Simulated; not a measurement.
Run report: LiHF2, geometry relaxation (part 4 of 4)

Continued. System: LiHF2 (8 atoms in the cell). Method: DFT, PBEsol, plane waves, PAW, no spin polarisation; cutoff 420 eV, 6×4×6 k-mesh, Fermi–Dirac smearing of 0.05 eV. The structure was built on a prototype by a generator; it need not be a known phase.

Trajectory as extended XYZ, continued
```
8
Lattice="2.8093 0.0104 0.2468 0.0178 5.6195 0.4864 0.3259 0.3304 4.3948" Properties=species:S:1:pos:R:3:forces:R:3 step=33 energy=-3646.04568 pressure_GPa=0.08
Li   -0.0536   -0.1305    0.0489   -0.0006  -0.0005   0.0013
H     2.1375    2.0643    3.0739   -0.0023  -0.0023  -0.0018
F    -0.1511   -0.2267    1.8963    0.0021   0.0020  -0.0032
F     1.3441    1.2675   -0.1390    0.0008   0.0009   0.0038
Li   -0.0446    2.6793    0.2921   -0.0006  -0.0007   0.0013
H     2.1465    4.8741    3.3171   -0.0023  -0.0022  -0.0019
F    -0.1422    2.5831    2.1395    0.0021   0.0022  -0.0033
F     1.3530    4.0773    0.1043    0.0008   0.0007   0.0037
8
Lattice="2.8089 0.0116 0.2518 0.0202 5.6187 0.4965 0.3326 0.3373 4.4087" Properties=species:S:1:pos:R:3:forces:R:3 step=34 energy=-3646.04489 pressure_GPa=0.01
Li   -0.0555   -0.1324    0.0511   -0.0002  -0.0003  -0.0001
H     2.1434    2.0704    3.0893   -0.0005  -0.0005   0.0008
F    -0.1484   -0.2239    1.8985    0.0004   0.0005  -0.0011
F     1.3448    1.2683   -0.1348    0.0004   0.0003   0.0002
Li   -0.0454    2.6770    0.2993   -0.0003  -0.0002  -0.0001
H     2.1535    4.8797    3.3375   -0.0006  -0.0006   0.0010
F    -0.1383    2.5855    2.1467    0.0003   0.0003  -0.0010
F     1.3549    4.0776    0.1135    0.0004   0.0004   0.0002
8
Lattice="2.8089 0.0116 0.2518 0.0202 5.6187 0.4965 0.3326 0.3373 4.4087" Properties=species:S:1:pos:R:3:forces:R:3 step=35 energy=-3646.04862 pressure_GPa=0.05
Li   -0.0555   -0.1324    0.0511   -0.0003  -0.0003  -0.0002
H     2.1434    2.0704    3.0893   -0.0003  -0.0003   0.0002
F    -0.1484   -0.2239    1.8985    0.0004   0.0005  -0.0008
F     1.3448    1.2683   -0.1348    0.0002   0.0002   0.0005
Li   -0.0454    2.6770    0.2993   -0.0003  -0.0002  -0.0001
H     2.1535    4.8797    3.3375   -0.0004  -0.0004   0.0004
F    -0.1383    2.5855    2.1467    0.0003   0.0003  -0.0006
F     1.3549    4.0776    0.1135    0.0002   0.0003   0.0005
8
Lattice="2.8049 0.0127 0.2634 0.0223 5.6109 0.5200 0.3479 0.3532 4.4359" Properties=species:S:1:pos:R:3:forces:R:3 step=36 energy=-3646.04842 pressure_GPa=0.00
Li   -0.0620   -0.1390    0.0543   -0.0002   0.0000   0.0021
H     2.1549    2.0824    3.1229    0.0035   0.0036  -0.0073
F    -0.1384   -0.2132    1.9028   -0.0074  -0.0077   0.0101
F     1.3420    1.2656   -0.1257    0.0037   0.0036  -0.0046
Li   -0.0509    2.6665    0.3141   -0.0002  -0.0003   0.0021
H     2.1659    4.8881    3.3831    0.0040   0.0039  -0.0077
F    -0.1272    2.5920    2.1626   -0.0069  -0.0066   0.0099
F     1.3532    4.0711    0.1345    0.0036   0.0036  -0.0049
8
Lattice="2.8040 0.0138 0.2671 0.0244 5.6090 0.5273 0.3528 0.3583 4.4473" Properties=species:S:1:pos:R:3:forces:R:3 step=37 energy=-3646.04783 pressure_GPa=0.06 accepted=F
Li   -0.0640   -0.1409    0.0567    0.0012   0.0010  -0.0023
H     2.1589    2.0869    3.1343   -0.0131  -0.0127   0.0227
F    -0.1364   -0.2115    1.9060    0.0184   0.0191  -0.0354
F     1.3430    1.2667   -0.1238   -0.0053  -0.0060   0.0127
Li   -0.0519    2.6636    0.3205    0.0012   0.0015  -0.0021
H     2.1711    4.8912    3.3978   -0.0139  -0.0142   0.0241
F    -0.1244    2.5934    2.1698    0.0173   0.0165  -0.0336
F     1.3551    4.0710    0.1396   -0.0058  -0.0052   0.0139
8
Lattice="2.8045 0.0134 0.2651 0.0236 5.6099 0.5233 0.3501 0.3555 4.4417" Properties=species:S:1:pos:R:3:forces:R:3 step=38 energy=-3646.04819 pressure_GPa=0.01
Li   -0.0627   -0.1396    0.0555    0.0002   0.0002   0.0008
H     2.1567    2.0844    3.1287    0.0009   0.0008  -0.0009
F    -0.1379   -0.2127    1.9041   -0.0020  -0.0021   0.0005
F     1.3427    1.2663   -0.1247    0.0008   0.0010  -0.0001
Li   -0.0509    2.6654    0.3171    0.0002   0.0002   0.0009
H     2.1685    4.8894    3.3904    0.0011   0.0011  -0.0011
F    -0.1260    2.5922    2.1656   -0.0018  -0.0017   0.0002
F     1.3545    4.0713    0.1369    0.0008   0.0006  -0.0003
8
Lattice="2.8038 0.0140 0.2668 0.0247 5.6086 0.5266 0.3523 0.3578 4.4468" Properties=species:S:1:pos:R:3:forces:R:3 step=39 energy=-3646.04800 pressure_GPa=0.00
Li   -0.0634   -0.1402    0.0565    0.0004   0.0004  -0.0003
H     2.1583    2.0863    3.1341    0.0004   0.0005   0.0011
F    -0.1372   -0.2121    1.9047   -0.0005  -0.0004  -0.0008
F     1.3431    1.2668   -0.1234   -0.0002  -0.0004  -0.0002
Li   -0.0510    2.6641    0.3198    0.0004   0.0004  -0.0003
H     2.1707    4.8905    3.3974    0.0004   0.0003   0.0011
F    -0.1249    2.5923    2.1680   -0.0006  -0.0008  -0.0007
F     1.3554    4.0710    0.1399   -0.0002   0.0001  -0.0001
8
Lattice="2.8038 0.0140 0.2668 0.0247 5.6086 0.5266 0.3523 0.3578 4.4468" Properties=species:S:1:pos:R:3:forces:R:3 step=40 energy=-3646.04978 pressure_GPa=0.03
Li   -0.0634   -0.1402    0.0565    0.0004   0.0004  -0.0003
H     2.1583    2.0863    3.1341    0.0005   0.0005   0.0009
F    -0.1372   -0.2121    1.9047   -0.0007  -0.0005  -0.0007
F     1.3431    1.2668   -0.1234   -0.0002  -0.0004   0.0000
Li   -0.0510    2.6641    0.3198    0.0004   0.0004  -0.0003
H     2.1707    4.8905    3.3974    0.0005   0.0004   0.0010
F    -0.1249    2.5923    2.1680   -0.0007  -0.0008  -0.0006
F     1.3554    4.0710    0.1399   -0.0002   0.0001   0.0001
8
Lattice="2.8026 0.0174 0.2747 0.0312 5.6062 0.5424 0.3627 0.3685 4.4639" Properties=species:S:1:pos:R:3:forces:R:3 step=41 energy=-3646.04916 pressure_GPa=0.00
Li   -0.0649   -0.1416    0.0586   -0.0018  -0.0018   0.0017
H     2.1680    2.0963    3.1568   -0.0007  -0.0008  -0.0021
F    -0.1329   -0.2075    1.9069    0.0011   0.0010  -0.0016
F     1.3428    1.2666   -0.1177    0.0015   0.0016   0.0020
Li   -0.0493    2.6615    0.3298   -0.0018  -0.0018   0.0017
H     2.1836    4.8994    3.4280   -0.0008  -0.0008  -0.0021
F    -0.1174    2.5955    2.1781    0.0011   0.0011  -0.0016
F     1.3584    4.0697    0.1535    0.0015   0.0015   0.0019
8
Lattice="2.8018 0.0174 0.2750 0.0313 5.6048 0.5432 0.3632 0.3690 4.4667" Properties=species:S:1:pos:R:3:forces:R:3 step=42 energy=-3646.04915 pressure_GPa=0.00
Li   -0.0657   -0.1424    0.0596   -0.0009  -0.0010  -0.0009
H     2.1681    2.0965    3.1587    0.0001   0.0000  -0.0015
F    -0.1327   -0.2073    1.9074    0.0000  -0.0001   0.0009
F     1.3431    1.2669   -0.1175    0.0009   0.0011   0.0015
Li   -0.0501    2.6600    0.3312   -0.0009  -0.0009  -0.0009
H     2.1838    4.8989    3.4303    0.0000   0.0001  -0.0014
F    -0.1171    2.5951    2.1789   -0.0001   0.0000   0.0009
F     1.3587    4.0693    0.1541    0.0009   0.0008   0.0014
8
Lattice="2.8018 0.0174 0.2750 0.0313 5.6048 0.5432 0.3632 0.3690 4.4667" Properties=species:S:1:pos:R:3:forces:R:3 step=43 energy=-3646.05016 pressure_GPa=0.01
Li   -0.0657   -0.1424    0.0596   -0.0009  -0.0010  -0.0010
H     2.1681    2.0965    3.1587    0.0001   0.0002  -0.0017
F    -0.1327   -0.2073    1.9074    0.0000  -0.0002   0.0010
F     1.3431    1.2669   -0.1175    0.0009   0.0011   0.0016
Li   -0.0501    2.6600    0.3312   -0.0009  -0.0009  -0.0010
H     2.1838    4.8989    3.4303    0.0000   0.0002  -0.0016
F    -0.1171    2.5951    2.1789   -0.0001   0.0000   0.0010
F     1.3587    4.0693    0.1541    0.0009   0.0007   0.0015
8
Lattice="2.8003 0.0181 0.2794 0.0326 5.6017 0.5519 0.3689 0.3750 4.4764" Properties=species:S:1:pos:R:3:forces:R:3 step=44 energy=-3646.04996 pressure_GPa=-0.00
Li   -0.0692   -0.1459    0.0601    0.0004   0.0004   0.0021
H     2.1726    2.1012    3.1707    0.0014   0.0014  -0.0003
F    -0.1287   -0.2031    1.9091   -0.0015  -0.0015  -0.0002
F     1.3427    1.2666   -0.1134   -0.0003  -0.0003  -0.0017
Li   -0.0529    2.6550    0.3361    0.0004   0.0005   0.0021
H     2.1889    4.9021    3.4466    0.0014   0.0014  -0.0002
F    -0.1124    2.5978    2.1851   -0.0015  -0.0015  -0.0002
F     1.3590    4.0675    0.1625   -0.0003  -0.0003  -0.0017
8
Lattice="2.8003 0.0181 0.2794 0.0326 5.6017 0.5519 0.3689 0.3750 4.4764" Properties=species:S:1:pos:R:3:forces:R:3 step=45 energy=-3646.05023 pressure_GPa=0.00
Li   -0.0692   -0.1459    0.0601    0.0004   0.0003   0.0021
H     2.1726    2.1012    3.1707    0.0013   0.0014  -0.0003
F    -0.1287   -0.2031    1.9091   -0.0015  -0.0015  -0.0002
F     1.3427    1.2666   -0.1134   -0.0003  -0.0003  -0.0017
Li   -0.0529    2.6550    0.3361    0.0004   0.0005   0.0021
H     2.1889    4.9021    3.4466    0.0014   0.0014  -0.0002
F    -0.1124    2.5978    2.1851   -0.0014  -0.0015  -0.0002
F     1.3590    4.0675    0.1625   -0.0003  -0.0003  -0.0017
```

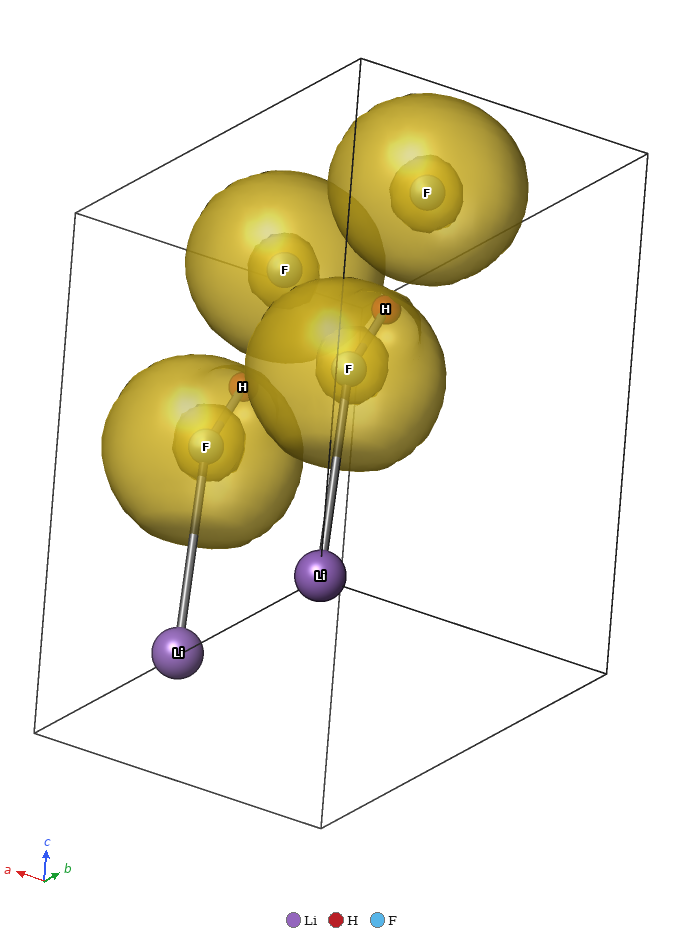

**Figure 1.** Isosurface of the electron localisation function at 0.7 (yellow), seen at an oblique angle. Core shells and regions of very low density are left out. Sticks mark near contacts. The outline is the calculation cell. Values along some short contacts: Li–F (1.85 Å): the ELF is about 0.45 at the midpoint. The plotted fields are those of the smooth pseudo-waves, so they aren't physical inside the PAW spheres.

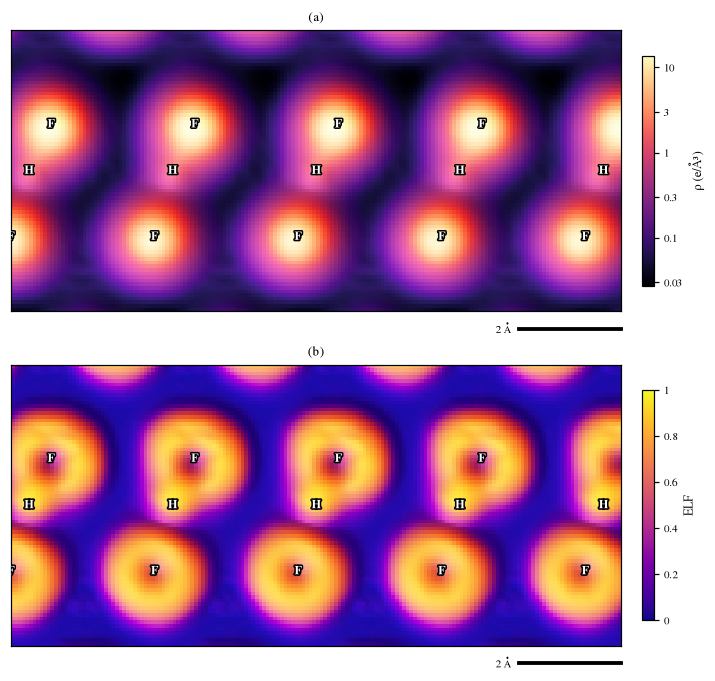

**Figure 2.** (a) valence charge density (pseudo); (b) ELF on the (101) plane of the calculation cell. Atoms in the plane: H and F. F–H (1.01 Å): ρ is about 3.9 e/Å³ halfway; the ELF climbs to about 0.90 towards the hydrogen; a covalent bond by its length. Away from the nuclei the density in this plane falls to 0.03 e/Å³ at its lowest.

This output came from the following input.

The input
```yaml
crystal:
  lattice:
    - [2.7367657085, 0.0127732298, -0.0019776696]
    - [0.0255464596, 5.3760653713, -0.0324889659]
    - [-0.0026529123, -0.0217908949, 3.6275972278]
  atoms:
    - { symbol: Li, position: [0.0417688367, -0.0182847505, -0.0072846248] }
    - { symbol: H, position: [0.503222391, 0.2497732294, 0.52266666] }
    - { symbol: F, position: [0.0038874712, -0.0227669161, 0.5017627512] }
    - { symbol: F, position: [0.5456700345, 0.2561661722, -0.0036296855] }
    - { symbol: Li, position: [0.0165709255, 0.4791137329, -0.0226778537] }
    - { symbol: H, position: [0.4913348902, 0.7429165623, 0.5255853173] }
    - { symbol: F, position: [-0.0220093988, 0.5036252205, 0.4959164346] }
    - { symbol: F, position: [0.5145522737, 0.7467018619, -0.0128442519] }
kpoints:
  mp_grid: { grid: [6, 4, 6] }
hamiltonian:
  xc: pbesol
scf:
  occupations: { method: fermi_dirac, width: 0.05 }
relax:
  f_tol: 0.01
  cell: {}
  max_steps: 120
output:
  write_density: true
  write_potential: true
  elf: true
  volumetric_format: npy
```

Command:
```bash
dft run input.yaml --threads 2 --pin off --max-ram 2211MiB --backend cpu --events-out ev --progress --plain --runs-dir out
```

Results in brief

```tsv
quantity	value
outcome	converged
space group (tolerance 0.01 Å)	P1 (1) → Cm (8)
electrons treated	36
free energy	−3646.0502 eV
Fermi energy	2.777 eV
gap on the k-point mesh	7.97 eV
pressure	0.00 GPa
final volume	69.07 Å³
largest force (length of the vector) at the end	0.002 eV/Å
final cell	a = 2.814 Å, b = 5.629 Å, c = 4.507 Å, α = 79.59°, β = 79.60°, γ = 88.75°
hardware	2 threads of AMD EPYC (Zen 3), 189 GiB of memory available, shared host
wall time	6.5 min (CPU time 13 min)
peak memory	0.48 GiB
```
